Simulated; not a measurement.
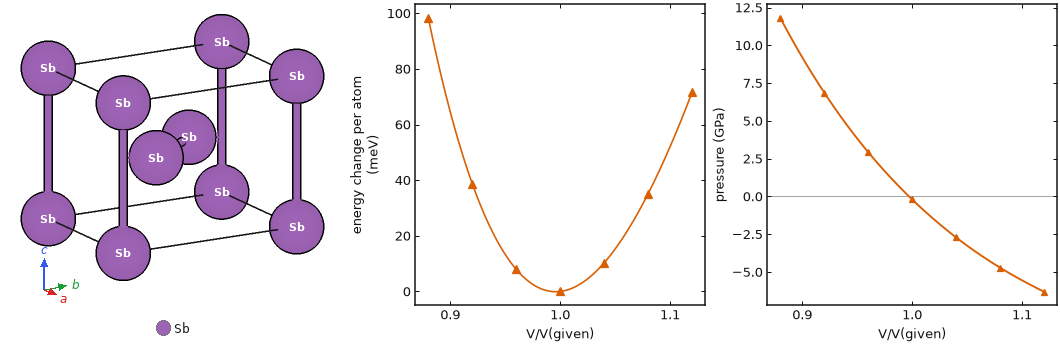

Plotted: energy change per atom and pressure against V/V(given) for Sb, space group P6/mmm (No. 191). The conventional cell is drawn beside the plot.

Cell as given: a = 5.315 Å, b = 5.315 Å, c = 3.171 Å, α = 90.00°, β = 90.00°, γ = 120.00°; 3 atoms.

How it was computed, with an electronic-structure code: plane-wave DFT, scalar-relativistic PAW made under PBE with cores redone for the functional, no dispersion; the given relaxed cell is scaled uniformly, energy at zero smearing counts from the unscaled cell, pressure at the given Fermi-Dirac smearing is positive in compression. Level: LDA, no spin polarisation.

- wave cutoff: 420 eV
- smearing width: 0.1 eV
- k mesh: 8×8×11

V(given) is 25.85 Å³/atom.

### What equilibrium volume and bulk modulus follow from the curve?

A third-order Birch–Murnaghan fit gives V0 = 25.75 Å³/atom, B0 = 71.6 GPa and B′ = 4.6.

### What does the pressure do across the range?

It falls from 11.81 GPa at V/V(given) 0.88 to −6.30 GPa at 1.12, and changes sign near 1.00.

Time and hardware: 7 timed runs behind this (inputs of 3 atoms) needed 3.8 to 4.2 s of wall time each (median 3.8 s), on 2 threads of Arm Neoverse V1. The hosts were shared with other jobs. The program was a development build.
